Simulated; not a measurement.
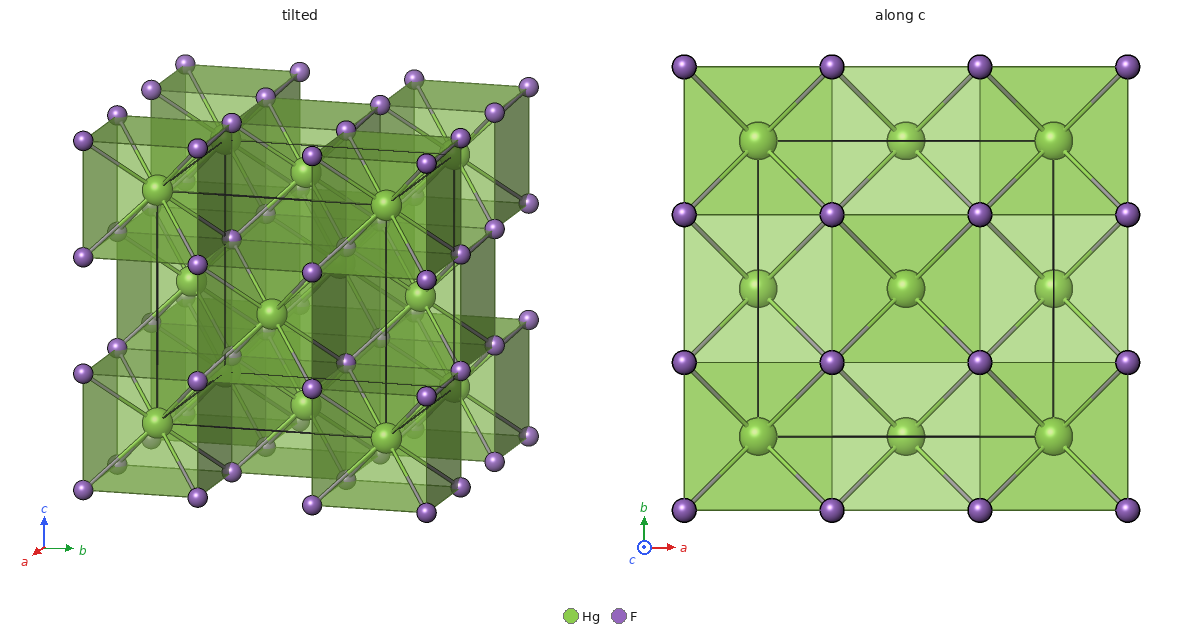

This polyhedral model is shown slightly off an axis and along the c axis. The frame is the conventional unit cell; atoms at its boundary are shown with their periodic copies. Some atoms of the next cells are drawn as well.

HgF2, space group Fm-3m (No. 225), a = 5.55 Å, b = 5.55 Å, c = 5.55 Å, α = 90.00°, β = 90.00°, γ = 90.00°.

Electronic-structure method: unnamed code, DFT, HSE06, plane waves, PAW. Parameters: a kinetic-energy cutoff of 420 eV, k-points about 0.33 Å⁻¹ apart, no spin polarisation.

### How large a gap does the method give, if there is one?

A semiconductor at this level, with a gap of 2.90 eV, direct.

### What pressure does the calculation give for this cell?

The computed pressure is 1.0 GPa (compressed: it would expand).

The structure was taken from a structure type filled with these elements by a generator (whether the compound takes this form wasn't checked). Earlier steps of the study may have refined or changed the cell and positions. It went into a calculation with the program.

Time and hardware: the HSE06 single point behind this (3 atoms in its input) took 1.7 min of wall time on 2 threads (processor not recorded). Launch command: `dft run input.yaml --threads 2 --pin off --max-ram 2211MiB --backend cpu --events-out ev --progress --plain --runs-dir out`. The program was a development build.
